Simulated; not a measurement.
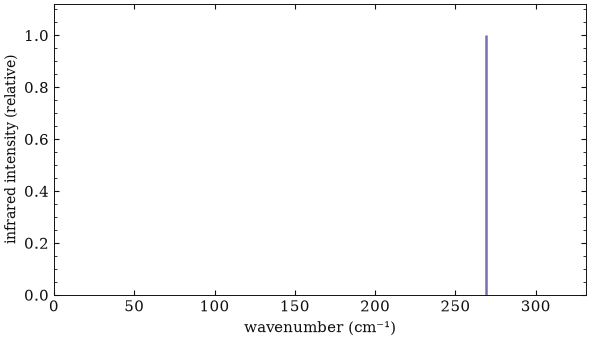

How it was computed, with an electronic-structure code: infrared-active and silent optical phonons at the zone centre of an insulator with atoms at rest in the given cell, intensity summed over the level, zero macroscopic field, imaginary frequencies are negative; PAW. Level: r2SCAN with D3(BJ), no spin polarisation.

- wave cutoff: 500 eV
- k mesh: 8×8×8
- occupations: fixed
- pressure: 0 GPa

Starting cell:
```
Ca F
1.0
     0.00000    2.71010    2.71010
     2.71010    0.00000    2.71010
     2.71010    2.71010    0.00000
Ca F
1 2
Direct
  0.00000 0.00000 0.00000
  0.25000 0.25000 0.25000
  0.75000 0.75000 0.75000
```

**Figure.** Infrared spectrum of the zone-centre phonons for CaF₂, space group Fm-3m (No. 225) (cell built by us, not taken from a database). The spectrum is scaled to its strongest line. These are zero-field (TO) frequencies; inactive modes don't show.

The strongest infrared line is at 269.2 cm⁻¹, the only infrared-active level.

Note: dispersion damping borrowed.

Input of the run:
```
crystal:
  lattice:
    - [0.0, 2.7101, 2.7101]
    - [2.7101, 0.0, 2.7101]
    - [2.7101, 2.7101, 0.0]
  atoms:
    - { symbol: Ca, position: [0.0, 0.0, 0.0] }
    - { symbol: F, position: [0.25, 0.25, 0.25] }
    - { symbol: F, position: [0.75, 0.75, 0.75] }
basis:
  ecutwfc: 500
kpoints:
  mp_grid: { grid: [8, 8, 8] }
hamiltonian:
  xc: r2scan
  dispersion: d3bj
scf:
  occupations: { method: fixed }
output:
  eigenvalues: true
phonons:
  method: dfpt
  dielectric: true
  rigid_motions: translations
  eigenvectors: true
```

Launched with:
```bash
dft run input.yaml --threads 1 --pin off --max-ram 2560MiB --backend cpu --events-out ev --progress --plain --runs-dir out
```

The r2SCAN+D3(BJ) phonon run behind this took 2 min on one thread of Arm Neoverse V2, with a peak memory of 2.3 GiB. The host was shared, so the time is rough. The program was a development build.
